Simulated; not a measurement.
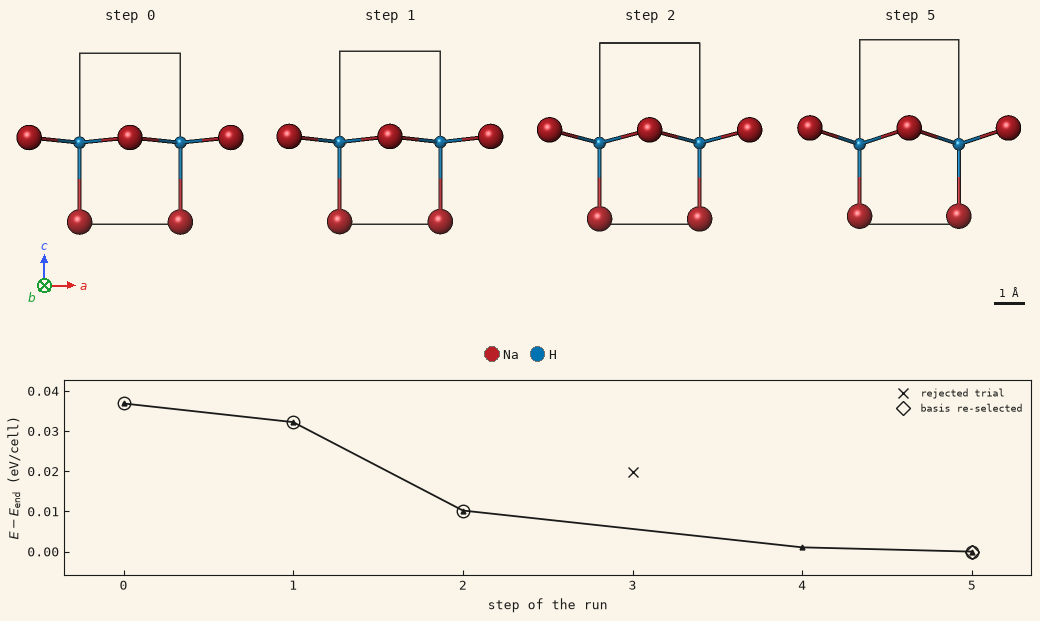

Frames of a relaxation of solid Na₂H (a generated structure, set up in P4mm) (coarse preliminary run), marked on the history of the run. Style: ball-and-stick. Shown: the cell of the calculation, along the b axis.

Computed with DFT PBE, scalar-relativistic, plane waves, PAW. (plane-wave cutoff 420 eV; k-point mesh 6 × 6 × 4; occupations gaussian; smearing width 0.1 eV; no spin polarisation; cell and atoms relaxed; force threshold 0.04 eV/Å; at most 70 steps)

Describe the path.

Answer. After 3 accepted moves (5 points after the start) the energy has fallen by 36.9 meV per cell of the calculation. The largest force component goes from 0.042 to 0.012 eV/Å. Pressure: 0.24 GPa at the start and 0.00 GPa at the end. The line search rejected the trial step at point 3 of the run, counted from 0. At 1 point the geometry stayed and the basis and grid were re-selected for the new cell (energy shift of 1.1 meV per cell of the calculation at most each time). The H atom moves most relative to the cell: 0.28 Å along −c. Largest moves by element: H 0.28 Å, Na 0.19 Å. The drawn cell changes as follows: a = b 3.366 → 3.314 Å (−1.6 %), c 5.709 → 6.169 Å (+8.1 %); the volume changes by +4.7 %. Near-neighbour distances that change, for instance: H–Na 2.650 → 2.399 Å, Na–Na 3.366 → 3.314 Å, H–Na 2.387 → 2.406 Å. Bond angles that change, for instance: H–Na–H 171.7° → 153.7°, Na–H–Na 171.7° → 153.7°, Na–H–Na 89.7° → 87.0°. The space group stays P4mm (No. 99). Cost: 13 s on 1 thread of Intel(R) Xeon(R) Platinum 8259CL CPU @ 2.50GHz (Skylake/Cascade Lake) (shared host), peak memory 0.39 GiB. Energy changes below include the shifts from bases selected anew. From step 0 to 1: volume +1.0 %, energy −4.7 meV per cell of the calculation. From step 1 to 2: the H atom moves most (0.16 Å), volume +3.4 %, energy −22.0 meV per cell of the calculation. From step 2 to 5: the H atom moves most (0.09 Å), volume +0.3 %, energy −10.2 meV per cell of the calculation.

```csv
step,"E − E(0), meV/atom","largest force component, eV/Å","pressure, GPa","volume, Å³/atom",note
0,0.00,0.0418,0.24,21.567,
1,-1.55,0.0509,0.15,21.791,
2,-8.89,0.0915,-0.12,22.526,
3,-5.67,0.2380,0.26,22.780,rejected
4,-11.95,0.0117,-0.02,22.585,
5,-12.30,0.0115,0.00,22.585,"same geometry, new basis"
```
